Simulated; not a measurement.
## Run report: Mg2Tl, geometry relaxation

Mg2Tl (I4/mmm, 3 atoms in the cell), computed with DFT PBE, scalar-relativistic, plane waves, PAW, no spin polarisation.

The structure was built on a prototype by a generator; it need not be a known phase. It belongs to a series of runs on one base structure; here: MoSi2 (C11b) type (I4/mmm, No. 139). Figures and captions count atoms from 1; the log counts them from 0 in places.

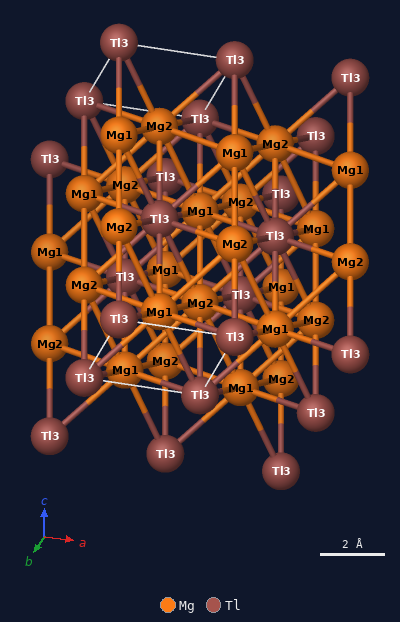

Fig. 1: The input geometry (ball-and-stick view of the cell 2 times as large as that of the calculation, set on its symmetry axes, repeated 2 × 2 × 1, seen at an oblique angle; atoms are numbered from 1 in the order of the input). Near neighbours in the crystal (not all of them lie inside the picture): Mg has 5 Mg at 3.19 to 3.34 Å and 5 Tl at 3.17 to 3.38 Å; Tl has 10 Mg at 3.17 to 3.38 Å.

Input
```yaml
crystal:
  lattice:
    - [-1.9016578474, 1.9016578474, 5.0501902852]
    - [1.9016578474, -1.9016578474, 5.0501902852]
    - [1.9016578474, 1.9016578474, -5.0501902852]
  atoms:
    - { symbol: Mg, position: [0.6653602104, 0.6653602104, 0.0] }
    - { symbol: Mg, position: [0.3346397896, 0.3346397896, 0.0] }
    - { symbol: Tl, position: [0.0, 0.0, 0.0] }
basis:
  ecutwfc: 420
kpoints:
  mp_grid: { grid: [18, 18, 18] }
hamiltonian:
  xc: pbe
scf:
  occupations: { method: gaussian, width: 0.1 }
output:
  forces: true
  stress: true
  eigenvalues: true
  write_density: true
  write_potential: true
  elf: true
  volumetric_format: npy
relax:
  adjacent_minimum: "off"
  f_tol: 0.01
  max_steps: 80
  cell: { stress_tol: 0.05 }
```

Command:
```bash
dft run input.yaml --threads 1 --pin off --max-ram 2560MiB --backend cpu --events-out ev --progress --plain --runs-dir out
```

Log
```
Engine: dft, aarch64-unknown-linux-gnu
Pseudopotentials: kind: paw
Pseudopotential: Mg, paw, valence charge 10, recommended cutoff 420 eV (normal), Mg.paw
Pseudopotential: Tl, paw, valence charge 13, recommended cutoff 420 eV (normal), Tl.paw
Functional definition: PBE
  parameter kappa = 0.804
  parameter beta = 0.06672455060314922
  exchange = pbe_x(kappa = kappa, mu = beta*pi^2/3)
  correlation = pbe_c(beta = beta)
Crystal: 3 atoms, lattice volume = 73.052 Å³
Basis set: ecut = 420 eV, 1397 PW (Γ), exchange–correlation on 80×80×80 points (8 copies of the dense FFT grid, shifted against one another)
Bands: 21, of which v1, the nominal top of the filled ones, is band 17 counted from 1 (16 counted from 0)
Symmetry: 16 space group operations
Space group: I4/mmm (ITA 139), of the structure as read, at distance tolerance 4.2e-5 Å
k-points: 480 of 5832
Non-local potential: Mg, projectors of the file, l = 0: 3, l = 1: 2, l = 2: 1
Non-local potential: Tl, projectors of the file, l = 0: 2, l = 1: 2, l = 2: 2, l = 3: 1
PAW form: soft (Blöchl's): semilocal exchange-correlation on the pseudo side does not see the compensation charge
PAW one-centre angular grid: Mg, 110 points (default); XC on 64 Gauss nodes
PAW one-centre angular grid: Tl, 590 points (default); XC on 64 Gauss nodes
Initial density: superposition of atomic densities (neutral atoms: chi_scale 0, normalization atom), corrected by the library's trained network
Initial wavefunctions: pseudopotential atomic-orbital guess
Functional: x = pbe(κ = 0.804, μ = 0.2195149727645171), c = pbe(β = 0.06672455060314922)
SCF iter   1: F=—  HF=-15291.822282 eV  |F-HF|=—  |Δ(HF+E_count)|=         —  Δρ=1.25e-3  dr2=2.67e-3  ethr=1.77e-3  ⟨swp⟩=5.7  Hψ=45620  notcnv=0
preconditioner: auto → Kerker (q_TF=auto, 2.390 Å⁻¹)  [metal: Δε(μ)=0.009 eV  Ē_g=11.389 eV  σ=0.100 eV  W_gap=0.05  n_scr=14 (ndim 8)  ℏωp=17.9 eV  f_vac=0.000  D(μ)=1.02/eV (n_scr^D=2)]
SCF iter   2: F=—  HF=-15291.820447 eV  |F-HF|=—  |Δ(HF+E_count)|=   1.83e-3  Δρ=8.01e-4  dr2=1.24e-3  ethr=8.08e-6  ⟨swp⟩=2.5  Hψ=19693  notcnv=0
SCF iter   3: F=—  HF=-15291.820103 eV  |F-HF|=—  |Δ(HF+E_count)|=   3.44e-4  Δρ=3.12e-4  dr2=5.26e-5  ethr=3.76e-6  ⟨swp⟩=2.4  Hψ=13585  notcnv=0
SCF iter   4: F=—  HF=-15291.820066 eV  |F-HF|=—  |Δ(HF+E_count)|=   3.76e-5  Δρ=1.18e-4  dr2=9.25e-6  ethr=1.59e-7  ⟨swp⟩=2.0  Hψ=14334  notcnv=0
SCF iter   5: F=—  HF=-15291.820062 eV  |F-HF|=—  |Δ(HF+E_count)|=   4.03e-6  Δρ=3.26e-5  dr2=5.11e-7  ethr=2.80e-8  ⟨swp⟩=2.0  Hψ=17825  notcnv=0
SCF iter   6: F=-15291.820061 eV  HF=-15291.820061 eV  |F-HF|=2.66e-8  |Δ(HF+E_count)|=   2.35e-7  Δρ=6.07e-6  dr2=3.50e-8  ethr=3.03e-10  ⟨swp⟩=9.2  Hψ=67996  notcnv=0
SCF 1 converged in 6 iterations: F = -15291.820061 eV  dr2 = 3.50e-8
  greatest PAW one-centre occupation: 1.000 electrons in one spin orbital (limit 2), on the Mg atom at site 1 (counted from 0), in its partial waves of l = 0
relax step   1: F+E_penalty+E_count = -15291.82006142 eV  Δ(F+E_penalty+E_count) = +0.000e0 eV  max|allowed force component| = 8.979e-4 eV/Å  Δτ_max = 0.0000 Å  P = +0.017 GPa  Ω = 73.052 Å³  (6 SCF iters, dr2 threshold 1.00e-7 eV, accepted)
Initial density: handed on by an earlier stage of this run
Initial wavefunctions: pseudopotential atomic-orbital guess (no wavefunctions were taken with the density)
iter 1 solved again at ethr=3.36e-8 eV; its pass at ethr=3.10e-3 eV (dr2=1.11e-5 eV) is discarded
SCF iter   1: F=—  HF=-15291.820062 eV  |F-HF|=—  |Δ(HF+E_count)|=         —  Δρ=6.19e-6  dr2=3.54e-8  ethr=3.36e-8  ⟨swp⟩=3.3  Hψ=74838  notcnv=0
preconditioner: auto → Kerker (q_TF=auto, 2.390 Å⁻¹)  [metal: Δε(μ)=0.008 eV  Ē_g=11.352 eV  σ=0.100 eV  W_gap=0.04  n_scr=14 (ndim 8)  ℏωp=17.9 eV  f_vac=0.000  D(μ)=1.04/eV (n_scr^D=2)]
SCF iter   2: F=—  HF=-15291.820061 eV  |F-HF|=—  |Δ(HF+E_count)|=   2.58e-7  Δρ=3.51e-6  dr2=1.41e-8  ethr=1.07e-10  ⟨swp⟩=2.1  Hψ=17542  notcnv=0
SCF iter   3: F=—  HF=-15291.820061 eV  |F-HF|=—  |Δ(HF+E_count)|=   2.69e-9  Δρ=1.36e-6  dr2=2.14e-9  ethr=4.28e-11  ⟨swp⟩=2.1  Hψ=16768  notcnv=0
SCF iter   4: F=-15291.820061 eV  HF=-15291.820061 eV  |F-HF|=1.82e-12  |Δ(HF+E_count)|=  3.80e-10  Δρ=1.78e-7  dr2=2.25e-11  ethr=1.00e-12  ⟨swp⟩=4.2  Hψ=53220  notcnv=0
SCF 2 converged in 4 iterations: F = -15291.820061 eV  dr2 = 2.25e-11
relax step   2: F+E_penalty+E_count = -15291.82006144 eV  Δ(F+E_penalty+E_count) = -1.225e-8 eV  max|allowed force component| = 9.147e-4 eV/Å  Δτ_max = 0.0000 Å  P = +0.017 GPa  Ω = 73.052 Å³  stress off target by 3.92e-2 GPa  SCF on the basis re-selected at this cell (its energy is not comparable with the rows above)  (4 SCF iters)
```

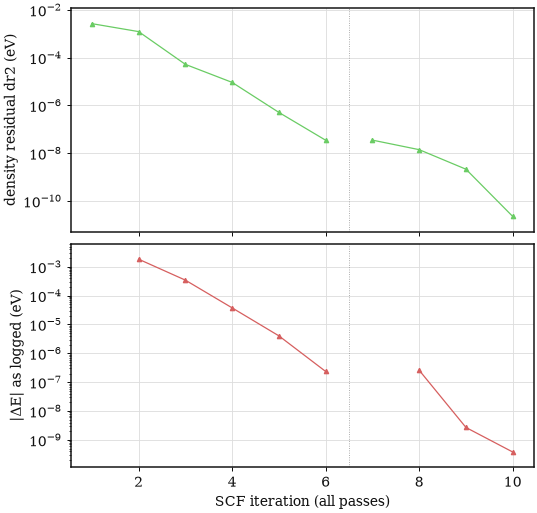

Fig. 2: Convergence of the self-consistent field: density residual dr2 and size of the energy change against the SCF iteration. The dotted lines part the SCF passes of the relaxation: geometry steps, rejected trials and re-solves on a re-selected basis. The passes take 6 and 4 iterations.

```
basis re-selected at this cell: Δ(F+E_penalty+E_count) = -1.225e-8 eV, ΔP = +0.000 GPa vs the last step (what re-selecting the basis moved, of the pressure what is left beyond the Pulay correction that the steps carried, after the strain that the cell walked since its last selection, with what the two solves' SCF thresholds leave and, on support functions, any second-order correction that the steps lacked; it is no measure of the basis error at this ecutwfc). This SCF's stress stands 3.92e-2 GPa from its target on what of the cell is left free (relax.cell.stress_tol is 5.00e-2 GPa) and its largest allowed force component is 9.15e-4 eV/Å (relax.f_tol is 1.00e-2 eV/Å): within both
SCF converged after 4 iterations
Free energy (F): -15291.820061 eV
Harris-Foulkes:  -15291.820061 eV  (|F-HF|=1.82e-12)
Internal energy: -15291.814869 eV  (E = F + TS)
E sigma→0 (E₀):  -15291.817465 eV
Entropy (-TS):   -0.005192 eV (-1.731 meV/atom)
Fermi energy:    7.845377 eV
--- Per-component energies (eV) ---
  E_band       = -705.644313
  E_kinetic    = 484.077166
  E_local      = -4093.907526  (includes V_loc(G=0)·N_el)
  E_nonlocal   = 508.022292
  E_hartree    = 1471.738898
  E_xc         = -287.679222
  E_vxc        = -215.824990  (∫ρ·V_xc dr)
  E_paw        = -10750.313893  (= ΣΔE_a)
  E_vpaw       = -331.489142  (= ΣTr[D̂ρ^β])
  E_aug_tail   = 0.000028  (compensation charges beyond the density's cutoff)
  E_ewald      = -2623.752612
  E_smearing   = -0.005192  (= −TS)
  E_closure    = -0.000000  (closes the sum)
  Σ components = -15291.820061   (vs F -15291.820061, Δ=0.00e0)
--- Forces (eV/Å), atoms counted from 1 ---
  atom   1  Mg     0.00000000     0.00000000    -0.00091475
  atom   2  Mg     0.00000000     0.00000000     0.00091475
  atom   3  Tl    -0.00000000     0.00000000     0.00000000
  max |Σ_I F_I| component: 1.21e-17 eV/Å
--- Stress (GPa, compression-positive) ---
        0.005970       0.000000       0.000000
        0.000000       0.005970      -0.000000
        0.000000       0.000000       0.039166
  P = ⅓ Tr σ = 0.0170 GPa (0.170 kbar)
--- Band table (eV; the first three rows and the last of 480) ---
  k-point 0: bands = ["-68.5946", "-68.5925", "-35.3530", "-35.3530", "-35.3523", "-35.3436", "-35.3436", "-35.3401", "-3.8296", "-3.7455", "-3.6366", "-3.6366", "-3.6141", "-1.0550", "5.8242", "6.0216", "10.6882", "10.6882", "11.6838", "12.2167", "12.2167"]
  k-point 1: bands = ["-68.5946", "-68.5925", "-35.3531", "-35.3528", "-35.3524", "-35.3438", "-35.3436", "-35.3400", "-3.8196", "-3.7395", "-3.6404", "-3.6398", "-3.6199", "-0.9916", "5.8695", "6.0887", "9.9484", "10.3822", "11.3377", "11.6902", "12.5711"]
  k-point 2: bands = ["-68.5945", "-68.5926", "-35.3533", "-35.3527", "-35.3524", "-35.3442", "-35.3436", "-35.3399", "-3.7903", "-3.7229", "-3.6507", "-3.6489", "-3.6372", "-0.8011", "5.9981", "6.2845", "9.0259", "9.7075", "10.4862", "10.8888", "13.9288"]
  k-point 479: bands = ["-68.5944", "-68.5927", "-35.3534", "-35.3534", "-35.3474", "-35.3450", "-35.3432", "-35.3432", "-3.8315", "-3.7396", "-3.6317", "-3.6317", "-3.6136", "-0.3704", "2.1734", "9.7526", "9.7526", "11.0058", "11.9510", "12.6363", "14.2846"]
--- Relaxed structure (1 steps of the walk, 1 accepted, 1 SCFs on fresh bases) ---
  F+E_penalty+E_count = -15291.82006144 eV   max|allowed force component| = 9.147e-4 eV/Å   (the final SCF, on the basis selected at the relaxed cell)
  cell:  # Å, volume = 73.0521 Å³
    - [-1.9016578474, 1.9016578474, 5.0501902852]
    - [1.9016578474, -1.9016578474, 5.0501902852]
    - [1.9016578474, 1.9016578474, -5.0501902852]
  atoms:
    - { symbol: Mg, position: [0.6653602104, 0.6653602104, 0.0] }
    - { symbol: Mg, position: [0.3346397896, 0.3346397896, 0.0] }
    - { symbol: Tl, position: [0.0, 0.0, 0.0] }
```

Trajectory as extended XYZ (Å, eV, eV/Å), 2 frames, from step=1 to step=2
```
3
Lattice="-1.9017 1.9017 5.0502 1.9017 -1.9017 5.0502 1.9017 1.9017 -5.0502" Properties=species:S:1:pos:R:3:forces:R:3 step=1 energy=-15291.82006 pressure_GPa=0.02
Mg    0.0000    0.0000    6.7204    0.0000   0.0000  -0.0009
Mg    0.0000    0.0000    3.3800    0.0000   0.0000   0.0009
Tl    0.0000    0.0000    0.0000    0.0000   0.0000   0.0000
3
Lattice="-1.9017 1.9017 5.0502 1.9017 -1.9017 5.0502 1.9017 1.9017 -5.0502" Properties=species:S:1:pos:R:3:forces:R:3 step=2 energy=-15291.82006 pressure_GPa=0.02
Mg    0.0000    0.0000    6.7204    0.0000   0.0000  -0.0009
Mg    0.0000    0.0000    3.3800    0.0000   0.0000   0.0009
Tl    0.0000    0.0000    0.0000    0.0000   0.0000   0.0000
```

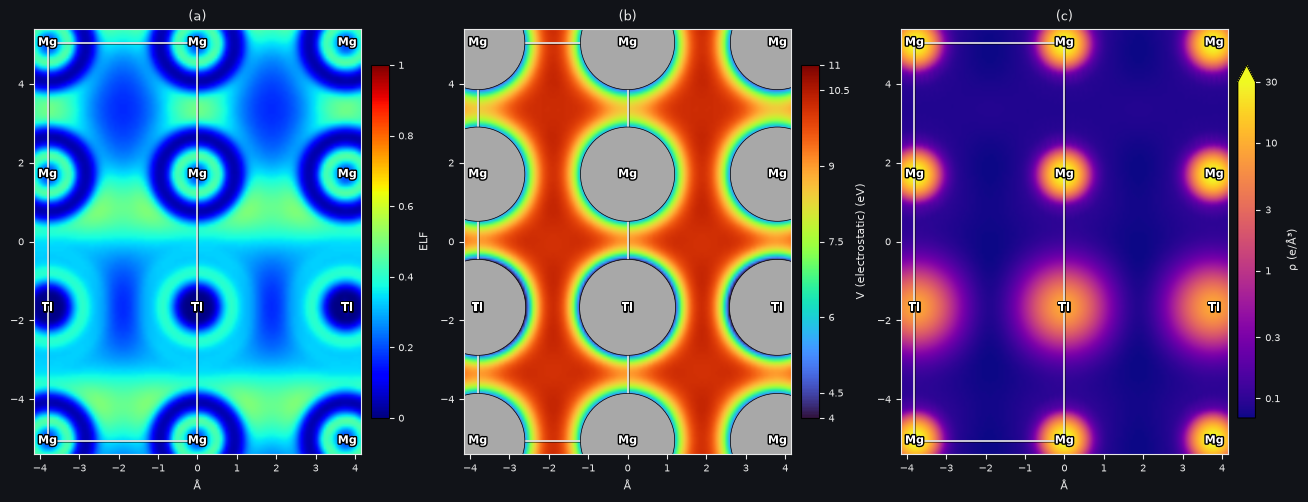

Fig. 3: (a) electron localisation function; (b) electrostatic potential energy of an electron; (c) valence charge density (pseudo) on the (010) plane of the conventional cell. Grey discs, where drawn, cover atomic cores. The section cuts through Mg and Tl sites. Mg–Mg (3.34 Å): ρ is about 0.09 e/Å³ halfway; the ELF is about 0.50 at the midpoint, as expected for nearly free electrons, as in a simple metal. Mg–Tl (3.38 Å): the density is about 0.12 e/Å³ at the midpoint, with its minimum of 0.1 e/Å³ about 1.3 Å from Mg; the ELF is about 0.35 at the midpoint (nearly free electrons, as in a simple metal). Away from the nuclei the density in this plane falls to 0.07 e/Å³ at its lowest. Outside the cores the potential energy rises away from the atoms and is highest about 2.1 Å from the nearest atoms; outside the discs it spans about 6 eV, and its zero is arbitrary. The plotted fields are those of the smooth pseudo-waves, so they aren't physical inside the PAW spheres.

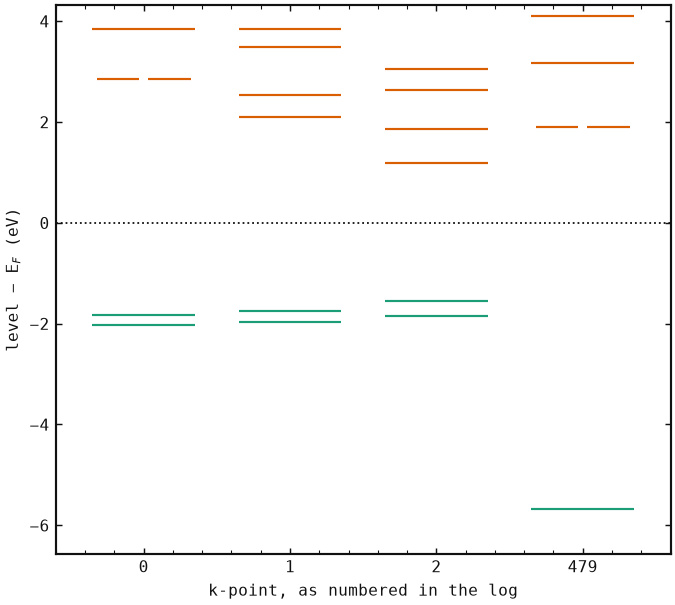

Fig. 4: Kohn–Sham levels near the Fermi level (dotted) at the few k-points that the log prints; levels within 0.02 eV of each other stand side by side. The system is metallic on the full mesh.

Results in brief

```tsv
quantity	value
outcome	converged
space group (tolerance 0.01 Å)	I4/mmm (139)
electrons treated	33
free energy	−15291.8201 eV
Fermi energy	7.845 eV
gap on the k-point mesh	none (metallic)
pressure	0.02 GPa
final volume	73.05 Å³
largest force (length of the vector) at the end	0.001 eV/Å
final cell	a = 5.722 Å, b = 5.722 Å, c = 5.722 Å, α = 141.18°, β = 141.18°, γ = 56.07°
hardware	1 thread of Arm Neoverse V1, 24 GiB of memory available, shared host
wall time	86 s
peak memory	0.82 GiB
```

Remarks

Spin–orbit coupling is left out, which matters for Tl.
